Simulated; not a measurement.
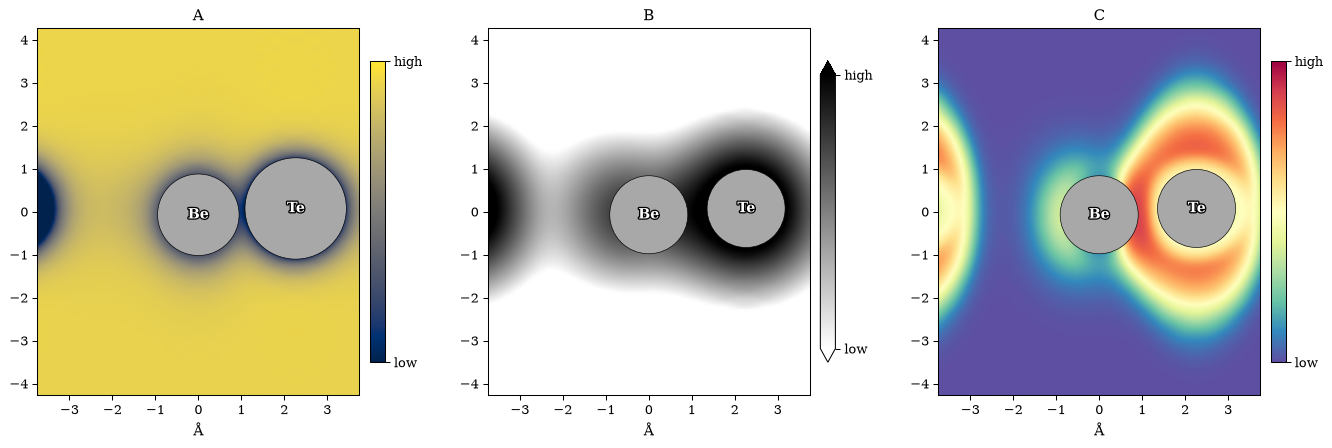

BeTe (slab): 3 fields on the (110) plane of the calculation cell, a cut from vacuum to vacuum, with unlabelled colour scales. Grey discs cover the atomic cores.

Started from the honeycomb monolayer prototype, which need not be the ambient phase; changed on purpose from its base cell (hydrostatic strain -2.5%).

Computed with DFT, PBE, plane waves, PAW.

```xyz
2
Lattice="3.9224 0.0000 0.0000 -1.9612 3.3969 0.0000 0.0000 0.0000 24.6000" Properties=species:S:1:pos:R:3 pbc="T T T"
Be    0.0000    2.2646    8.1269
Te    1.9612    1.1323    8.2732
```

Q: Which field does each panel show? The fields are: electron localisation function, electrostatic potential energy of an electron and valence pseudo-density.

A: Panel A: electrostatic potential energy of an electron (low next to the atoms, rising into the space between them). Panel B: valence pseudo-density. Panel C: electron localisation function. From the grid: Be–Te (2.27 Å): ρ at the midpoint is about 0.64 e/Å³; the ELF peaks at about 0.90 in the valence shell of Te, 1.4 Å from its nucleus, and is about 0.80 at the midpoint.

The PBE single point behind this (2 atoms in its input) needed 3.7 s of wall time on 4 threads of Arm Neoverse V2, with a peak memory of 0.55 GiB. Launch command: `dft run input.yaml --threads 4 --pin off --max-ram 5529MiB --backend cpu --events-out ev --progress --plain --runs-dir out`. The host was shared, so the time is rough. The program was a development build.
